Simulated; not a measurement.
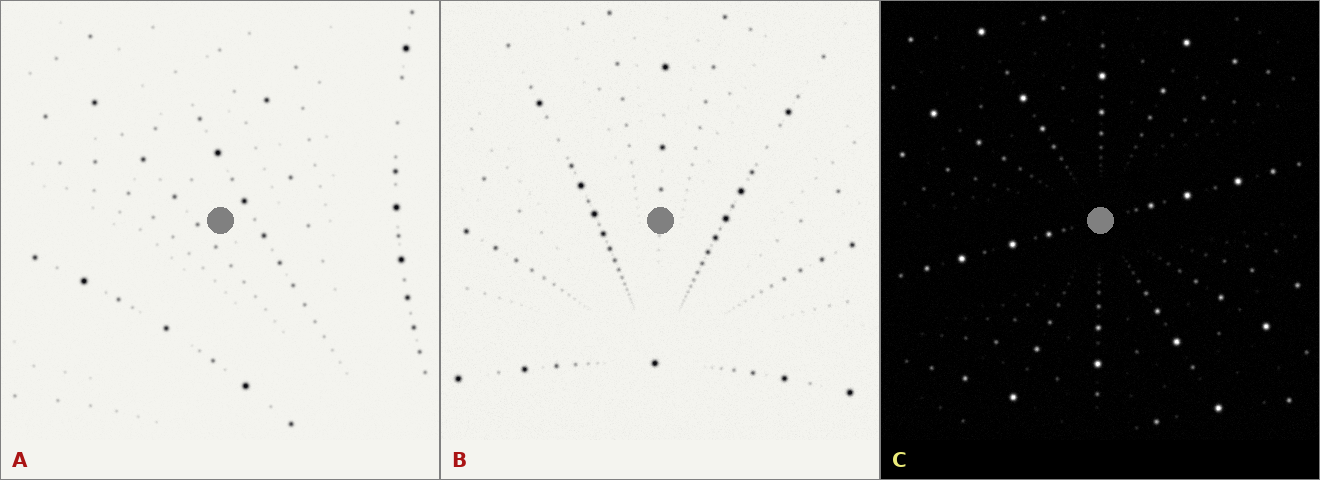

Simulated back-reflection Laue patterns (white X-rays, 0.45 to 2.2 Å, flat plate covering ±45° about the beam, kinematic intensities, seen from the source). Crystal: W, space group Fddd (No. 70), a = 2.703 Å, b = 5.407 Å, c = 9.100 Å. Structure: coordinates from a relaxation with DFT, revPBE, plane waves (420 eV) with PAW, scalar-relativistic; the starting structure was generated, so it need not be a known form of this composition.

```
atom  site  symmetry       x       y       z
   W    8b       222  0.7500  0.7500  0.7500
```

Question: The directions [010], [101], [111] point towards the source, in some order. Which is which?

Answer: A: [111], symmetry 1 (no symmetry). B: [101], symmetry m (one mirror line). C: [010], symmetry 2mm (a twofold axis with two mirror lines). The Laue class is mmm.

Run time: the revPBE relaxation behind this (2 atoms in its input) took 2.5 min of wall time on 2 threads (processor not recorded). The program was a development build.
